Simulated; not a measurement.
# Run report: H₂Se, geometry relaxation

System: H₂Se (P4₂/mnm, 6 atoms in the cell).
Method: DFT PBE, scalar-relativistic, plane waves, PAW, no spin polarisation.

The structure was made by swapping elements on the sites of another compound; it need not be a known phase. It belongs to a series of runs on one base structure; here: rutile type (P4_2/mnm, No. 136). Figures and captions count atoms from 1; the log counts them from 0 in places.

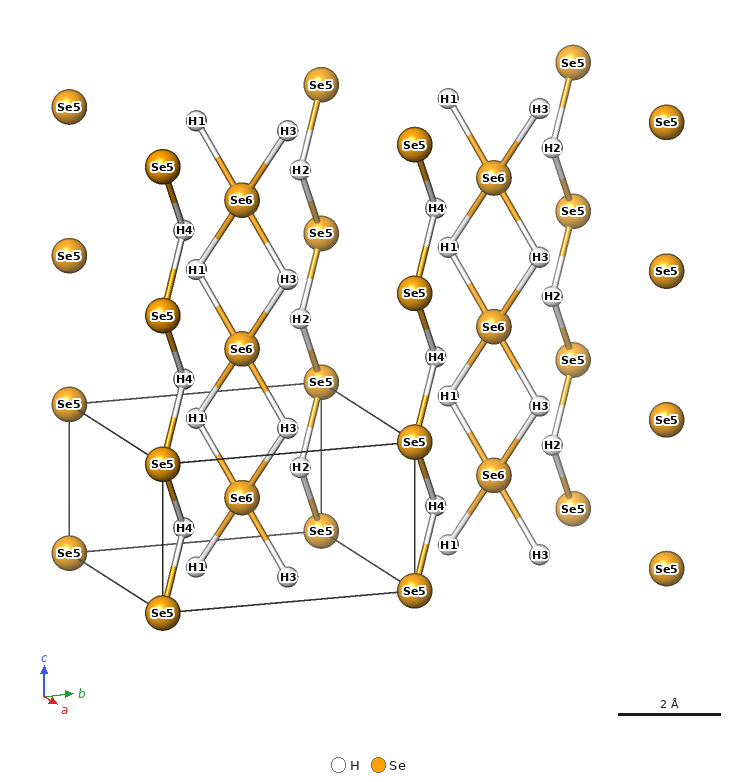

Figure 1. The structure as given in the input (ball-and-stick view of the cell of the calculation, repeated 1 × 2 × 3, seen slightly off an axis; atoms are numbered from 1 in the order of the input). Near neighbours in the crystal (not all of them lie inside the picture): H has 2 Se at 1.81 Å; Se has 4 H at 1.81 Å.

## The input
```yaml
crystal:
  lattice:
    - [5.2990665871, 0.0, 0.0]
    - [0.0, 5.2990665871, 0.0]
    - [0.0, 0.0, 3.0199244581]
  atoms:
    - { symbol: H, position: [0.367904277, 0.367904277, 0.0] }
    - { symbol: H, position: [0.132095723, 0.867904277, 0.5] }
    - { symbol: H, position: [0.632095723, 0.632095723, 0.0] }
    - { symbol: H, position: [0.867904277, 0.132095723, 0.5] }
    - { symbol: Se, position: [0.0, 0.0, 0.0] }
    - { symbol: Se, position: [0.5, 0.5, 0.5] }
basis:
  ecutwfc: 420
kpoints:
  mp_grid: { grid: [8, 8, 12] }
hamiltonian:
  xc: pbe
scf:
  occupations: { method: gaussian, width: 0.1 }
output:
  forces: true
  stress: true
  eigenvalues: true
  write_density: true
  write_potential: true
  elf: true
  volumetric_format: npy
relax:
  adjacent_minimum: "off"
  f_tol: 0.01
  max_steps: 80
  cell: { stress_tol: 0.05 }
```

Hardware: 1 thread of Intel Xeon (Granite Rapids), 192 GiB of memory available, shared host.

Command:
```bash
dft run input.yaml --threads 1 --pin off --max-ram 2560MiB --backend cpu --events-out ev --progress --plain --runs-dir out
```

## Output
```
Engine: dft, x86_64-unknown-linux-gnu
Pseudopotentials: kind: paw
Pseudopotential: H, paw, valence charge 1, recommended cutoff 420 eV (normal), H.paw
Pseudopotential: Se, paw, valence charge 16, recommended cutoff 420 eV (normal), Se.paw
Functional definition: PBE
  parameter kappa = 0.804
  parameter beta = 0.06672455060314922
  exchange = pbe_x(kappa = kappa, mu = beta*pi^2/3)
  correlation = pbe_c(beta = beta)
Crystal: 6 atoms, lattice volume = 84.800 Å³
Basis set: ecut = 420 eV, 1675 PW (Γ), exchange–correlation on 72×72×48 points (8 copies of the dense FFT grid, shifted against one another)
Bands: 24, of which v1, the nominal top of the filled ones, is band 18 counted from 1 (17 counted from 0)
Symmetry: 16 space group operations
Space group: P42/mnm (ITA 136), of the structure as read, at distance tolerance 4.4e-5 Å
k-points: 105 of 768
Non-local potential: H, projectors of the file, l = 0: 2, l = 1: 1
Non-local potential: Se, projectors of the file, l = 0: 2, l = 1: 2, l = 2: 3, l = 3: 1
PAW form: soft (Blöchl's): semilocal exchange-correlation on the pseudo side does not see the compensation charge
PAW one-centre angular grid: H, 110 points (default); XC on 64 Gauss nodes
PAW one-centre angular grid: Se, 590 points (default); XC on 64 Gauss nodes
Initial density: superposition of atomic densities (neutral atoms: chi_scale 0, normalization atom), corrected by the library's trained network
Initial wavefunctions: pseudopotential atomic-orbital guess
Functional: x = pbe(κ = 0.804, μ = 0.2195149727645171), c = pbe(β = 0.06672455060314922)
SCF iter   1: F=—  HF=-10998.434492 eV  |F-HF|=—  |Δ(HF+E_count)|=         —  Δρ=7.52e-3  dr2=5.09e-2  ethr=1.77e-3  ⟨swp⟩=5.5  Hψ=11430  notcnv=0
preconditioner: auto → LDOS  [metal: Δε(μ)=0.013 eV  Ē_g=11.072 eV  σ=0.100 eV  W_gap=0.07  n_scr=10 (ndim 8)  ℏωp=16.1 eV  f_vac=0.154  D(μ)=1.48/eV (n_scr^D=8)  β→1.0]
SCF iter   2: F=—  HF=-10998.417878 eV  |F-HF|=—  |Δ(HF+E_count)|=   1.66e-2  Δρ=2.23e-3  dr2=3.33e-3  ethr=1.41e-4  ⟨swp⟩=2.0  Hψ=4614  notcnv=0  defer=165
SCF iter   3: F=—  HF=-10998.417423 eV  |F-HF|=—  |Δ(HF+E_count)|=   4.55e-4  Δρ=5.19e-4  dr2=1.80e-4  ethr=9.25e-6  ⟨swp⟩=2.6  Hψ=3945  notcnv=0  defer=165
SCF iter   4: F=—  HF=-10998.417411 eV  |F-HF|=—  |Δ(HF+E_count)|=   1.20e-5  Δρ=2.07e-4  dr2=3.78e-5  ethr=5.00e-7  ⟨swp⟩=2.0  Hψ=4241  notcnv=0  defer=165
SCF iter   5: F=—  HF=-10998.417325 eV  |F-HF|=—  |Δ(HF+E_count)|=   8.65e-5  Δρ=4.03e-5  dr2=5.91e-7  ethr=1.05e-7  ⟨swp⟩=2.0  Hψ=4242  notcnv=0  defer=165
SCF iter   6: F=-10998.417325 eV  HF=-10998.417325 eV  |F-HF|=7.37e-9  |Δ(HF+E_count)|=   5.82e-7  Δρ=5.40e-6  dr2=1.19e-8  ethr=2.78e-10  ⟨swp⟩=11.4  Hψ=16692  notcnv=0
SCF 1 converged in 6 iterations: F = -10998.417325 eV  dr2 = 1.19e-8
  greatest PAW one-centre occupation: 1.000 electrons in one spin orbital (limit 2), on the Se atom at site 5 (counted from 0), in its partial waves of l = 2
relax step   1: F+E_penalty+E_count = -10998.41732522 eV  Δ(F+E_penalty+E_count) = +0.000e0 eV  max|allowed force component| = 2.755e-3 eV/Å  Δτ_max = 0.0000 Å  P = +0.014 GPa  Ω = 84.800 Å³  (6 SCF iters, dr2 threshold 1.00e-7 eV, accepted)
Initial density: handed on by an earlier stage of this run
Initial wavefunctions: pseudopotential atomic-orbital guess (no wavefunctions were taken with the density)
iter 1 solved again at ethr=1.22e-7 eV; its pass at ethr=3.10e-3 eV (dr2=4.40e-5 eV) is discarded
SCF iter   1: F=—  HF=-10998.417382 eV  |F-HF|=—  |Δ(HF+E_count)|=         —  Δρ=5.55e-6  dr2=1.22e-8  ethr=1.22e-7  ⟨swp⟩=2.7  Hψ=17023  notcnv=0
eigensolver tolerance schedule: the retry pair's looser diagonalisation over-reported the residual by 3603.14 of it (diagonalisation noise at 0.17 of the residual, at the tolerance the schedule requests for it); recorded, not acted on — ethr = c·dr2/N_el stays at c = 1.0e-1
preconditioner: auto → LDOS  [metal: Δε(μ)=0.004 eV  Ē_g=11.059 eV  σ=0.100 eV  W_gap=0.02  n_scr=10 (ndim 8)  ℏωp=16.1 eV  f_vac=0.152  D(μ)=1.49/eV (n_scr^D=8)  β→1.0]
SCF iter   2: F=—  HF=-10998.417325 eV  |F-HF|=—  |Δ(HF+E_count)|=   5.66e-5  Δρ=1.57e-6  dr2=1.93e-9  ethr=3.39e-11  ⟨swp⟩=2.4  Hψ=4487  notcnv=0
SCF iter   3: F=—  HF=-10998.417325 eV  |F-HF|=—  |Δ(HF+E_count)|=   1.82e-9  Δρ=8.81e-7  dr2=3.45e-10  ethr=5.35e-12  ⟨swp⟩=2.0  Hψ=4407  notcnv=0
SCF iter   4: F=-10998.417325 eV  HF=-10998.417325 eV  |F-HF|=7.28e-12  |Δ(HF+E_count)|=  1.62e-10  Δρ=2.78e-7  dr2=3.37e-11  ethr=1.00e-12  ⟨swp⟩=4.0  Hψ=11754  notcnv=0
SCF 2 converged in 4 iterations: F = -10998.417325 eV  dr2 = 3.37e-11
  greatest PAW one-centre occupation: 1.000 electrons in one spin orbital (limit 2), on the Se atom at site 4 (counted from 0), in its partial waves of l = 2
relax step   2: F+E_penalty+E_count = -10998.41732522 eV  Δ(F+E_penalty+E_count) = -4.798e-9 eV  max|allowed force component| = 2.758e-3 eV/Å  Δτ_max = 0.0000 Å  P = +0.014 GPa  Ω = 84.800 Å³  stress off target by 3.87e-2 GPa  SCF on the basis re-selected at this cell (its energy is not comparable with the rows above)  (4 SCF iters)
```

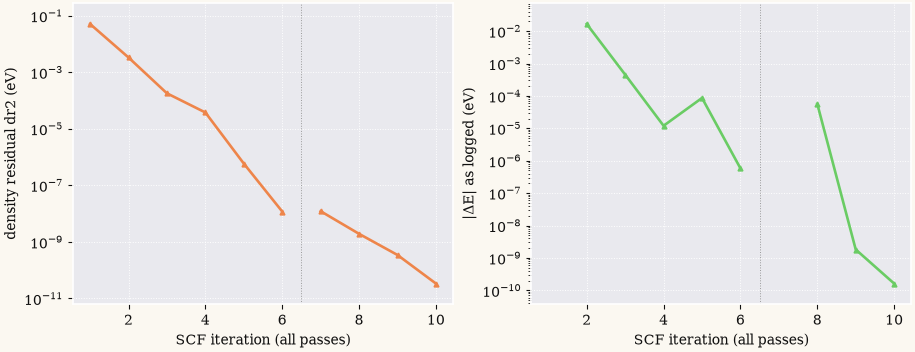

Figure 2. Convergence of the self-consistent field: density residual dr2 and size of the energy change against the SCF iteration. The dotted lines part the SCF passes of the relaxation: geometry steps, rejected trials and re-solves on a re-selected basis. The passes take 6 and 4 iterations.

```
basis re-selected at this cell: Δ(F+E_penalty+E_count) = -4.798e-9 eV, ΔP = +0.000 GPa vs the last step (what re-selecting the basis moved, of the pressure what is left beyond the Pulay correction that the steps carried, after the strain that the cell walked since its last selection, with what the two solves' SCF thresholds leave and, on support functions, any second-order correction that the steps lacked; it is no measure of the basis error at this ecutwfc). This SCF's stress stands 3.87e-2 GPa from its target on what of the cell is left free (relax.cell.stress_tol is 5.00e-2 GPa) and its largest allowed force component is 2.76e-3 eV/Å (relax.f_tol is 1.00e-2 eV/Å): within both
SCF converged after 4 iterations
Free energy (F): -10998.417325 eV
Harris-Foulkes:  -10998.417325 eV  (|F-HF|=7.28e-12)
Internal energy: -10998.409857 eV  (E = F + TS)
E sigma→0 (E₀):  -10998.413591 eV
Entropy (-TS):   -0.007468 eV (-1.245 meV/atom)
Fermi energy:    3.455084 eV
--- Per-component energies (eV) ---
  E_band       = -922.233534
  E_kinetic    = 284.333161
  E_local      = -5803.222647  (includes V_loc(G=0)·N_el)
  E_nonlocal   = -1183.691595
  E_hartree    = 2793.102546
  E_xc         = -241.274991
  E_vxc        = -238.822656  (∫ρ·V_xc dr)
  E_paw        = -3825.738271  (= ΣΔE_a)
  E_vpaw       = 432.970533  (= ΣTr[D̂ρ^β])
  E_aug_tail   = -0.005559  (compensation charges beyond the density's cutoff)
  E_ewald      = -3021.912500
  E_smearing   = -0.007468  (= −TS)
  E_closure    = -0.000000  (closes the sum)
  Σ components = -10998.417325   (vs F -10998.417325, Δ=0.00e0)
--- Forces (eV/Å), atoms counted from 1 ---
  atom   1  H     -0.00275801    -0.00275801     0.00000000
  atom   2  H      0.00275801    -0.00275801     0.00000000
  atom   3  H      0.00275801     0.00275801     0.00000000
  atom   4  H     -0.00275801     0.00275801     0.00000000
  atom   5  Se     0.00000000    -0.00000000     0.00000000
  atom   6  Se     0.00000000     0.00000000     0.00000000
  max |Σ_I F_I| component: 4.34e-19 eV/Å
--- Stress (GPa, compression-positive) ---
        0.038736       0.000000       0.000000
        0.000000       0.038736       0.000000
        0.000000       0.000000      -0.035310
  P = ⅓ Tr σ = 0.0141 GPa (0.141 kbar)
--- Band table (eV; the first three rows and the last of 105) ---
  k-point 0: bands = ["-44.2980", "-44.2979", "-44.2841", "-44.2841", "-44.1409", "-44.1409", "-44.0838", "-44.0837", "-44.0551", "-44.0546", "-11.2019", "-10.5067", "-2.2822", "-2.2822", "1.7716", "1.7716", "4.2457", "4.3960", "4.8264", "5.3987", "7.4689", "8.3528", "10.3312", "11.1029"]
  k-point 1: bands = ["-44.2971", "-44.2971", "-44.2844", "-44.2844", "-44.1412", "-44.1412", "-44.0838", "-44.0837", "-44.0549", "-44.0544", "-11.0985", "-10.4060", "-2.1697", "-2.1697", "1.8519", "1.8519", "2.2982", "3.0444", "6.0245", "6.5720", "7.5818", "9.1449", "10.2986", "10.2986"]
  k-point 2: bands = ["-44.2949", "-44.2949", "-44.2852", "-44.2852", "-44.1417", "-44.1417", "-44.0838", "-44.0836", "-44.0544", "-44.0540", "-10.7909", "-10.1079", "-1.8337", "-1.8337", "0.2530", "0.9632", "2.0827", "2.0827", "7.2029", "7.2681", "7.9206", "8.6288", "8.6288", "11.0024"]
  k-point 104: bands = ["-44.2888", "-44.2888", "-44.2860", "-44.2860", "-44.1440", "-44.1440", "-44.0835", "-44.0835", "-44.0523", "-44.0523", "-8.2580", "-8.2580", "-4.9067", "-4.9067", "0.8605", "0.8605", "1.9679", "1.9679", "3.9835", "3.9835", "9.9225", "9.9225", "10.6717", "10.6717"]
--- Relaxed structure (1 steps of the walk, 1 accepted, 1 SCFs on fresh bases) ---
  F+E_penalty+E_count = -10998.41732522 eV   max|allowed force component| = 2.758e-3 eV/Å   (the final SCF, on the basis selected at the relaxed cell)
  cell:  # Å, volume = 84.7998 Å³
    - [5.2990665871, 0.0, 0.0]
    - [0.0, 5.2990665871, 0.0]
    - [0.0, 0.0, 3.0199244581]
  atoms:
    - { symbol: H, position: [0.367904277, 0.367904277, 0.0] }
    - { symbol: H, position: [0.132095723, 0.8679042770000001, 0.5] }
    - { symbol: H, position: [0.632095723, 0.632095723, 0.0] }
    - { symbol: H, position: [0.8679042770000001, 0.132095723, 0.5] }
    - { symbol: Se, position: [0.0, 0.0, 0.0] }
    - { symbol: Se, position: [0.5, 0.5, 0.5] }
```

## Trajectory as extended XYZ (Å, eV, eV/Å), 2 frames, from step=1 to step=2
```
6
Lattice="5.2991 0.0000 0.0000 0.0000 5.2991 0.0000 0.0000 0.0000 3.0199" Properties=species:S:1:pos:R:3:forces:R:3 step=1 energy=-10998.41733 pressure_GPa=0.01
H     1.9495    1.9495    0.0000   -0.0028  -0.0028   0.0000
H     0.7000    4.5991    1.5100    0.0028  -0.0028   0.0000
H     3.3495    3.3495    0.0000    0.0028   0.0028   0.0000
H     4.5991    0.7000    1.5100   -0.0028   0.0028   0.0000
Se    0.0000    0.0000    0.0000    0.0000   0.0000   0.0000
Se    2.6495    2.6495    1.5100    0.0000   0.0000   0.0000
6
Lattice="5.2991 0.0000 0.0000 0.0000 5.2991 0.0000 0.0000 0.0000 3.0199" Properties=species:S:1:pos:R:3:forces:R:3 step=2 energy=-10998.41733 pressure_GPa=0.01
H     1.9495    1.9495    0.0000   -0.0028  -0.0028   0.0000
H     0.7000    4.5991    1.5100    0.0028  -0.0028   0.0000
H     3.3495    3.3495    0.0000    0.0028   0.0028   0.0000
H     4.5991    0.7000    1.5100   -0.0028   0.0028   0.0000
Se    0.0000    0.0000    0.0000    0.0000   0.0000   0.0000
Se    2.6495    2.6495    1.5100    0.0000   0.0000   0.0000
```

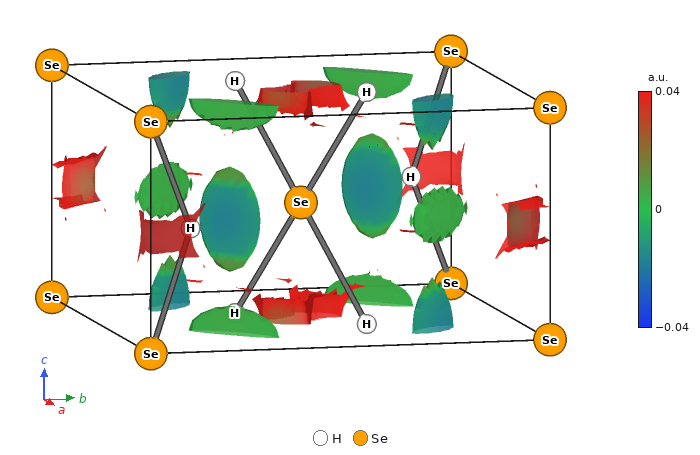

Figure 3. Non-covalent interaction (NCI) plot: the surface where the reduced density gradient is 0.5, for densities under 0.05 a.u., coloured by sign(λ₂)ρ; seen slightly off an axis. The outline is the cell set on symmetry axes. The fields are those of the smooth PAW valence density.

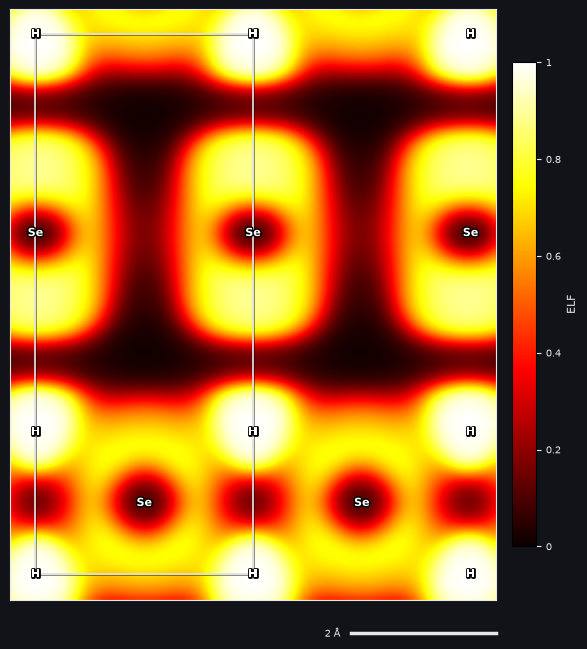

Figure 4. Electron localisation function on the (11̄0) plane of the conventional cell. Atoms in the plane: H and Se. Se–H (1.81 Å): the ELF climbs to about 1 towards the hydrogen, as it does in any bond to H.

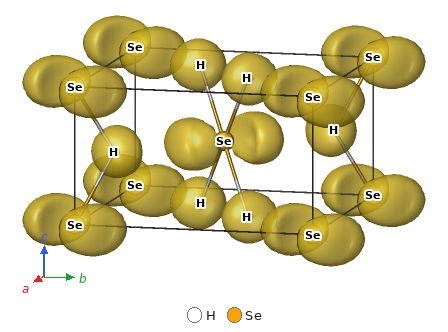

Figure 5. Isosurface of the electron localisation function at 0.8 (yellow), seen slightly off an axis. Core shells and regions of very low density are left out. Sticks mark near contacts. The outline is the cell set on symmetry axes. Profiles from the grid: Se–H (1.81 Å): the ELF climbs to about 1 towards the hydrogen.

## Summary

| quantity | value |
| --- | --- |
| outcome | converged |
| space group (tolerance 0.01 Å) | P4₂/mnm (136) |
| electrons treated | 36 |
| free energy | −10998.4173 eV |
| Fermi energy | 3.455 eV |
| gap on the k-point mesh | none (metallic) |
| pressure | 0.01 GPa |
| final volume | 84.80 Å³ |
| largest force (length of the vector) at the end | 0.004 eV/Å |
| final cell | a = 5.299 Å, b = 5.299 Å, c = 3.020 Å, α = 90.00°, β = 90.00°, γ = 90.00° |
| wall time | 11 s |
| peak memory | 0.49 GiB |
